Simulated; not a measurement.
The coordinates of a crystal:

```
K Yb S
1.0
     4.04122    0.00000    0.00000
    -2.02061    3.49980    0.00000
     0.00000    0.00000   21.95216
K Yb S
3 3 6
Direct
  0.66667 0.33333 0.83333
  0.33333 0.66667 0.16667
  0.00000 0.00000 0.50000
  0.00000 0.00000 0.00000
  0.66667 0.33333 0.33333
  0.33333 0.66667 0.66667
  0.33333 0.66667 0.93375
  0.00000 0.00000 0.73292
  0.00000 0.00000 0.26708
  0.66667 0.33333 0.06625
  0.66667 0.33333 0.60041
  0.33333 0.66667 0.39959
```

Q: Characterise the structure given above.

A: Formula: KYbS₂. It belongs to space group R-3m (No. 166) and has a rhombohedral (trigonal R) lattice. Prototype: α-NaFeO₂ type. Counting shared atoms by their share gives 3 K, 3 Yb, 6 S, or 12 atoms. The neighbours of K are six S in a distorted octahedral arrangement at 3.21 Å. Yb is coordinated by six S in a distorted octahedral arrangement at 2.75 Å. Each S has three K and three Yb in a distorted octahedral arrangement (3.21 Å to K, 2.75 Å to Yb). With all bonds counted the structure is a three-dimensional framework. Leaving out the bonds to K, what remains is YbS2 layers parallel to (001).

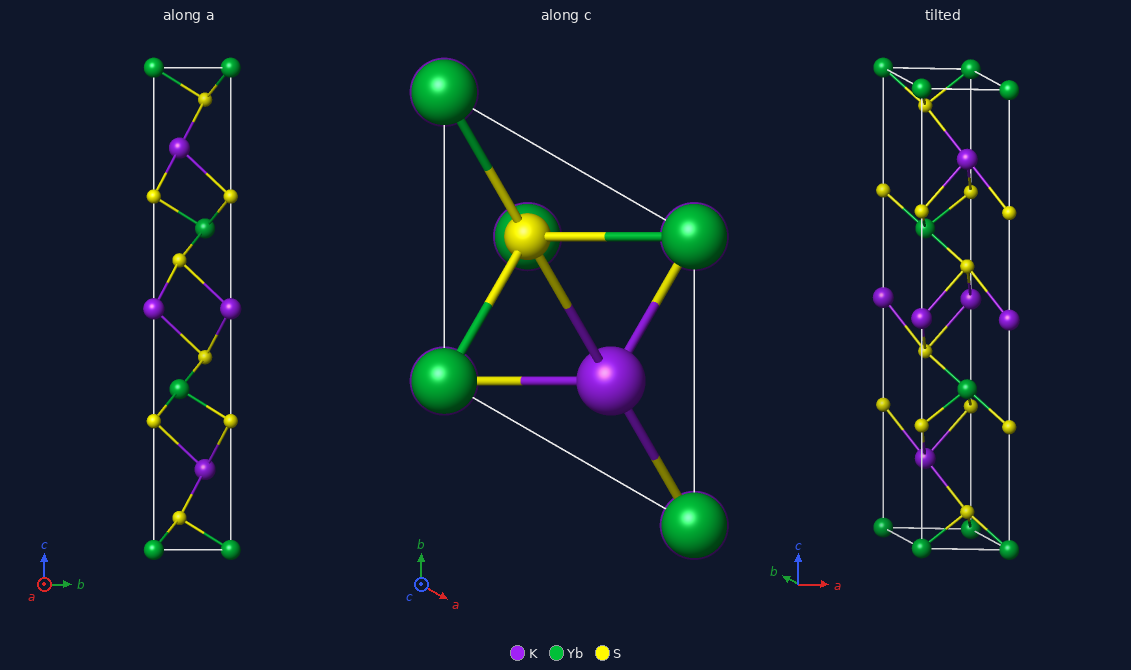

Ball-and-stick drawing of the structure, looking along the a axis, along the c axis and slightly off an axis. Atoms at the boundary of the conventional unit cell (the box) are drawn once for each face, edge or corner they touch.

Provenance: a structure type known for this compound. Earlier steps of the study may have refined or changed the cell and positions. An electronic-structure calculation with the program was run on it.

At this level of theory the cell isn't at rest (stretched, at -4 GPa), so its distances can differ from those at equilibrium, the more so the softer the solid.

The LDA single point behind this (4 atoms in its input) took 34 s of wall time on 2 threads of Arm Neoverse V1, with a peak memory of 0.7 GiB. Command: `dft run input.yaml --threads 2 --pin off --max-ram 2662MiB --backend cpu --events-out ev --progress --plain --runs-dir out`. The host was shared with other jobs. The program was a development build.
